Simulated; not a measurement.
```cif
data_structure
_symmetry_space_group_name_H-M 'P 1'
_symmetry_Int_Tables_number 1
_cell_length_a 7.6792
_cell_length_b 7.6792
_cell_length_c 7.6792
_cell_angle_alpha 60.000
_cell_angle_beta 60.000
_cell_angle_gamma 60.000
_cell_volume 320.21
loop_
_atom_site_label
_atom_site_type_symbol
_atom_site_fract_x
_atom_site_fract_y
_atom_site_fract_z
_atom_site_occupancy
Si1 Si 0.00868 0.99667 0.99926 1
Si2 Si 0.12406 0.12585 0.12668 1
Si3 Si 0.99589 0.99899 0.50361 1
Si4 Si 0.12110 0.12637 0.62715 1
Si5 Si 0.99705 0.50258 0.99931 1
Si6 Si 0.12413 0.62431 0.12671 1
Si7 Si 0.99569 0.50265 0.50344 1
Si8 Si 0.12497 0.62520 0.62549 1
Si9 Si 0.50390 0.99988 0.99904 1
Si10 Si 0.63511 0.12263 0.12063 1
Si11 Si 0.50169 0.00053 0.49788 1
Si12 Si 0.62130 0.12815 0.62492 1
Si13 Si 0.50377 0.49832 0.99882 1
Si14 Si 0.62255 0.62576 0.12682 1
Si15 Si 0.49825 0.50126 0.50001 1
Si16 Si 0.62125 0.62646 0.62485 1
Fe1 Fe 0.25734 0.24636 0.25063 1
```

The SCF solution may not be the lowest one; PAW files of the earlier set (soft_1); spin-polarised.

All numbers below come from DFT r2SCAN-D3(BJ), scalar-relativistic, plane waves, PAW.

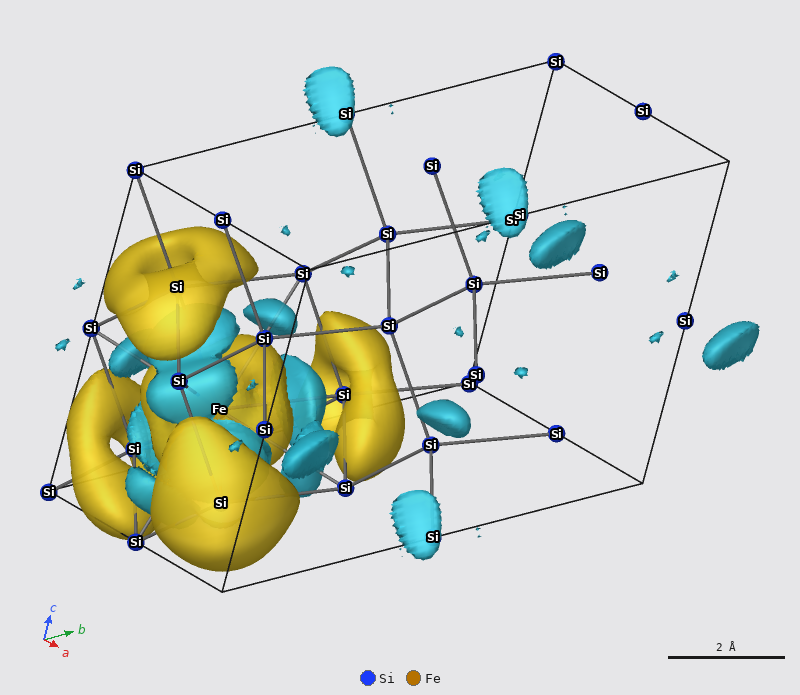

FeSi₁₆ (cell with a defect). Isosurfaces of the spin density (up minus down) at +0.008 (yellow) and −0.008 e/Å³ (cyan), seen slightly off an axis. Sticks mark near contacts.

### Which atoms carry the moments, and with what signs?

The largest spin moments sit on Fe: +2.0 μB in one cell of 17 atoms: a single local moment. The cell of the calculation (17 atoms) carries 2.2 μB of net spin moment.

The r2SCAN-D3(BJ) relaxation behind this (17 atoms in its input) took 4.1 min of wall time on 4 threads of Intel Xeon 6975P-C (Granite Rapids), with a peak memory of 2.1 GiB. Command: `dft run input.yaml --threads 4 --pin off --max-ram 10240MiB --backend cpu --events-out ev --progress --plain --runs-dir out`. The host was shared with other jobs. The program was a development build.
